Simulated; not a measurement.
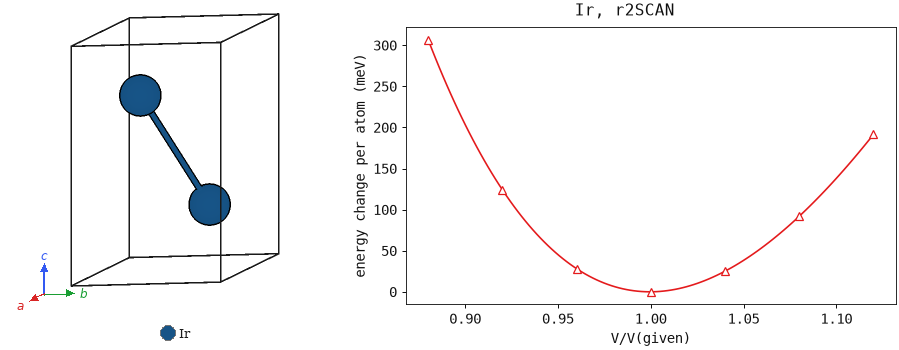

The figure shows the energy change per atom against V/V(given) for Ir, space group P6_3/mmc (No. 194). The conventional cell is drawn beside the plot.

The given structure:
```yaml
crystal:
  lattice:
    - [2.72696, 0.00000, 0.00000]
    - [-1.36348, 2.36162, 0.00000]
    - [0.00000, 0.00000, 4.43118]
  atoms:
    - { symbol: Ir, position: [0.33333, 0.66667, 0.25000] }
    - { symbol: Ir, position: [0.66667, 0.33333, 0.75000] }
```

How it was computed, with an electronic-structure code: plane-wave DFT, scalar-relativistic PAW made under PBE with cores redone for the functional, no dispersion; the given relaxed cell is scaled uniformly, energy at zero smearing counts from the unscaled cell, pressure at the given Fermi-Dirac smearing is positive in compression. Level: r2SCAN, spin-polarised. The state reached is without moments.

wave cutoff 500 eV; smearing width 0.05 eV; k mesh 15×15×8.

V(given) is 14.27 Å³/atom.

From this curve and the settings, what does the calculation give for the pressure at the same points?

The pressure falls from 65.55 GPa at V/V(given) 0.88 to −31.70 GPa at 1.12, and changes sign near 1.00.

```json
{"V/V(given)": "0.88", "pressure (GPa)": "65.55"}
{"V/V(given)": "0.92", "pressure (GPa)": "38.23"}
{"V/V(given)": "0.96", "pressure (GPa)": "16.76"}
{"V/V(given)": "1.00", "pressure (GPa)": "-0.10"}
{"V/V(given)": "1.04", "pressure (GPa)": "-13.33"}
{"V/V(given)": "1.08", "pressure (GPa)": "-23.67"}
{"V/V(given)": "1.12", "pressure (GPa)": "-31.70"}
```

Caveats: search for a lower magnetic state is off.

Timing: 7 timed runs behind this (r2SCAN equation of state; inputs of 2 atoms) needed 18 to 36 s of wall time each (median 24 s), on 2 threads of Arm Neoverse V1. Launch command: `dft run input.yaml --threads 2 --pin off --max-ram 6144MiB --backend cpu --events-out ev --progress --plain --runs-dir out`. The hosts were shared with other jobs. The program was a development build.
